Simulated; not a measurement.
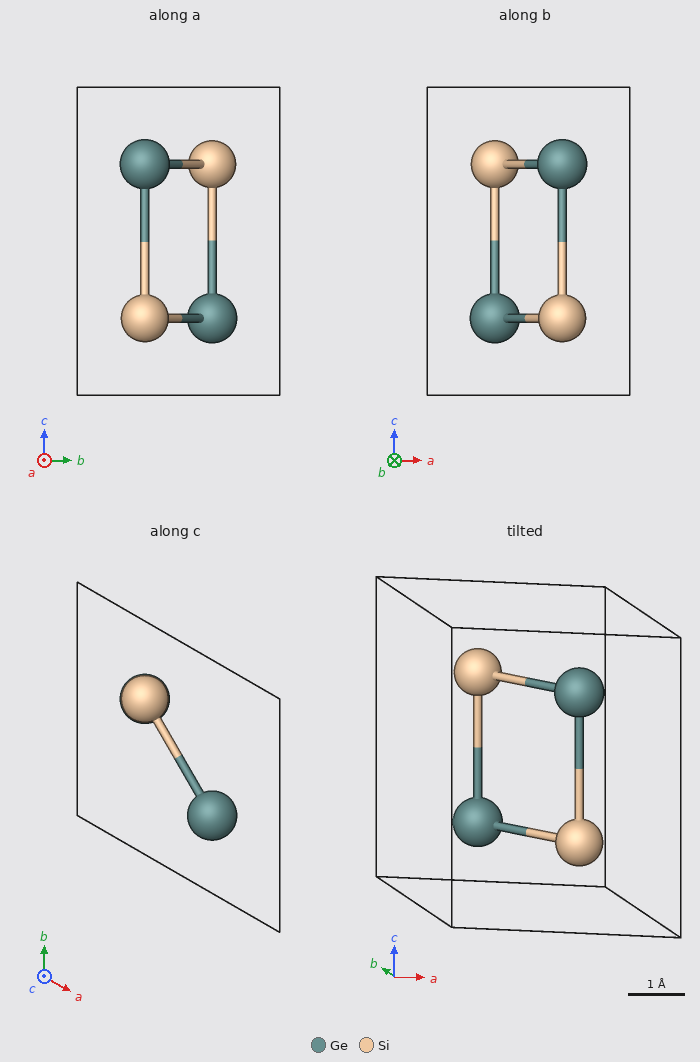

The crystal in a ball-and-stick representation, seen along the a axis, along the b axis, along the c axis and slightly off an axis. The conventional unit cell is outlined; an atom on or near a face, edge or corner is repeated at each equivalent position.

Lattice parameters: a = 4.181 Å, b = 4.181 Å, c = 5.521 Å, α = 90.00°, β = 90.00°, γ = 120.00°.

### Express the structure as a table of Wyckoff sites.

Space group P6_3/mmc (No. 194).
```csv
atom,site,x,y,z
Ge,2c,0.3333,0.6667,0.2500
Si,2d,0.6667,0.3333,0.2500
```

The cell started as a structure type filled with these elements by a generator (whether the compound takes this form wasn't checked). Earlier steps of the study may have refined or changed the cell and positions. A calculation with the program used it as input.

Run time: the PBE band structure behind this (4 atoms in its input) took 21 s on 2 threads of Intel Xeon at 2.5 GHz (Skylake/Cascade Lake), with a peak memory of 0.43 GiB. The host was shared, and the program was a development build.
